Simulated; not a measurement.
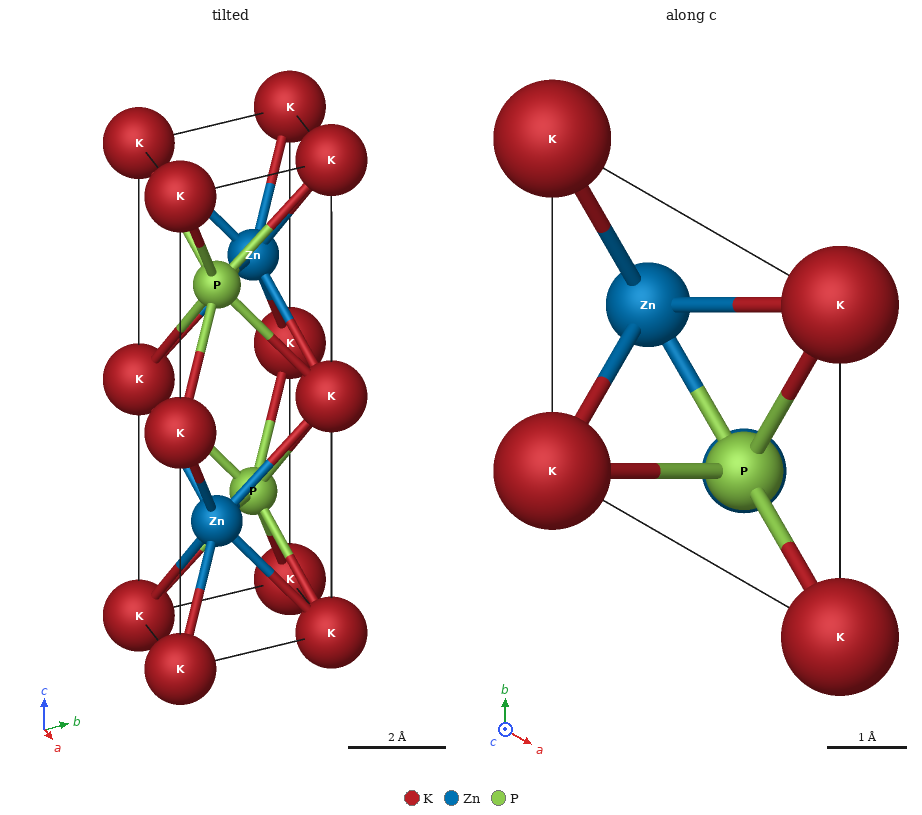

The image is a ball-and-stick drawing of a crystal, viewed slightly off an axis and along the c axis. The conventional unit cell is outlined; an atom on or near a face, edge or corner is repeated at each equivalent position. Cell: a = 4.21 Å, b = 4.21 Å, c = 10.19 Å, α = 90.00°, β = 90.00°, γ = 120.00°.

The model is a generated cell, made by putting these elements into a known structure type (the compound may or may not exist in this form); its atoms and cell weren't optimised. The program was used for an electronic-structure calculation on it.

Give a description of the structure.

The stoichiometry is KZnP. The lattice is primitive hexagonal and the space group P6_3/mmc (No. 194). Its structure type: ZrBeSi type. Cell content: 2 K, 2 Zn, 2 P, that is 2 formula units. Around each K lie six Zn and six P (about 3.5 Å to Zn, 3.5 Å to P). Zn bonds to six K and three P (about 3.5 Å to K, 2.4 Å to P). The P atoms are each bonded to six K and three Zn (about 3.5 Å to K, 2.4 Å to Zn). With all bonds counted the structure is a three-dimensional framework. Leaving out the bonds to K, what remains is ZnP layers parallel to (001).

Method used: unnamed code, DFT, PAW plane waves, r2SCAN. It ran with an energy cutoff of 500 eV, 7×7×3 k-mesh, Gaussian smearing of 0.12 eV, no spin polarisation.

How large a gap does the method give, if there is one?

A semiconductor at this level, with a gap of 1.13 eV on the k-mesh.

State the Bader charges by element.

K +0.78 e; Zn +0.45 e; P -1.23 e.

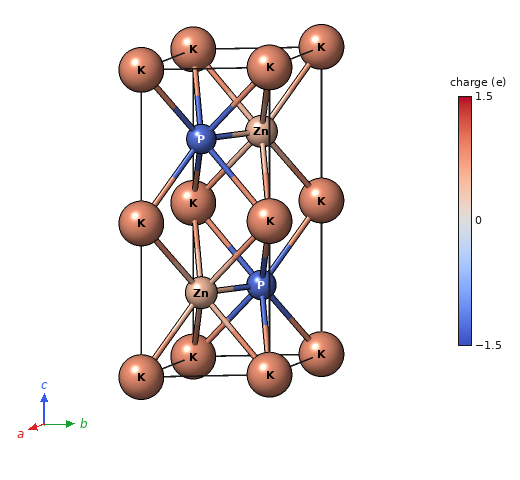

The atoms coloured by those charges. The run's cell of 6 atoms is drawn.

Is the structure in equilibrium?

No. All forces vanish to within 0.01 eV/Å. The pressure is -3.5 GPa, so the cell would contract. The stress isn't hydrostatic: its largest component is 4.8 GPa in size.

Run time: the run behind this (6 atoms in its input) took 47 s of wall time on one thread (processor not recorded). The program was a development build.
